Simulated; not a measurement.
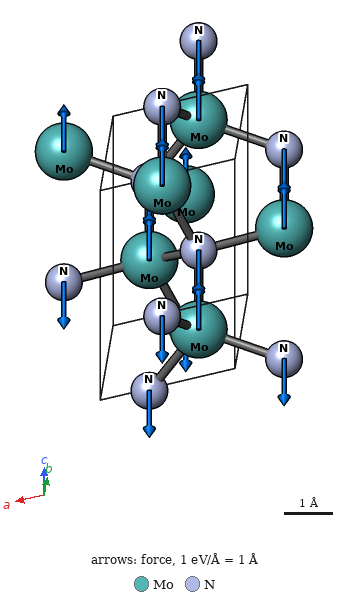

Starting geometry of solid MoN (a generated structure, set up in P6_3mc) with the computed forces as blue arrows. A ball-and-stick model of the cell of the calculation, seen from a free direction.

Case: cell and atoms relaxed from a first guess.

These are results of an electronic-structure code, DFT, PBE, PAW with the program's default frozen-core files, scalar-relativistic, not measurements.

The input:
```yaml
crystal:
  lattice:
    - [3.1588556782, 0.0, 0.0]
    - [-1.5794278391, 2.7356492642, 0.0]
    - [0.0, 0.0, 5.1489347554]
  atoms:
    - { symbol: Mo, position: [0.3333333333, 0.6666666667, 0.0] }
    - { symbol: Mo, position: [0.6666666667, 0.3333333333, 0.5] }
    - { symbol: "N", position: [0.3333333333, 0.6666666667, 0.376] }
    - { symbol: "N", position: [0.6666666667, 0.3333333333, 0.876] }
kpoints:
  mp_grid: { grid: [13, 13, 7] }
scf:
  occupations: { method: fermi_dirac, width: 0.05 }
hamiltonian:
  xc: pbe
  pseudopotentials: { kind: paw }
output:
  forces: true
  stress: true
  write_density: true
  write_potential: true
  elf: true
  volumetric_format: npy
relax:
  f_tol: 0.005
  max_steps: 80
  cell: {}
```

Run as
```bash
dft run input.yaml --threads 1 --pin off --max-ram 3072MiB --backend cpu --events-out ev --progress --plain --runs-dir out
```

### What follows when this structure is relaxed?

It isn't relaxed: the largest force vector, on Mo atoms, is 1.17 eV/Å. The atoms end up moving mostly along the starting forces (cosine between the two patterns 1.00). The largest moves relative to the cell, 0.18 Å, are those of Mo1, Mo2, N3 and N4. N4 goes along −c. Largest moves by element: N 0.18 Å, Mo 0.18 Å. Cell: a = b 3.159 → 2.972 Å (−5.9 %), c 5.149 → 6.218 Å (+20.8 %). Volume +6.9 %. Near-neighbour distances that change, for instance: Mo1–Mo1 3.159 → 2.972 Å, Mo1–N4 1.932 → 2.052 Å, Mo1–N3 1.936 → 1.982 Å. Among the angles between lasting bonds that change: N4–Mo1–N4 109.6° → 92.8°, Mo2–N3–Mo2 109.6° → 92.8°, N3–Mo1–N4 109.3° → 123.3°. The space group stays P6_3mc (No. 186). After 11 accepted moves (14 points after the start) the energy has fallen by 1.212 eV per cell of the calculation. Largest force component: 1.2 eV/Å at the start, under 0.0001 eV/Å at the end. Pressure: 38.81 GPa at the start and 0.00 GPa at the end. At 3 points the geometry stayed and the basis and grid were re-selected for the new cell (energy shift of 88.0 meV per cell of the calculation at most each time).

Run time: the run behind this (4 atoms in its input) took 2.2 min (wall time) on one thread (processor not recorded). The program was a development build.
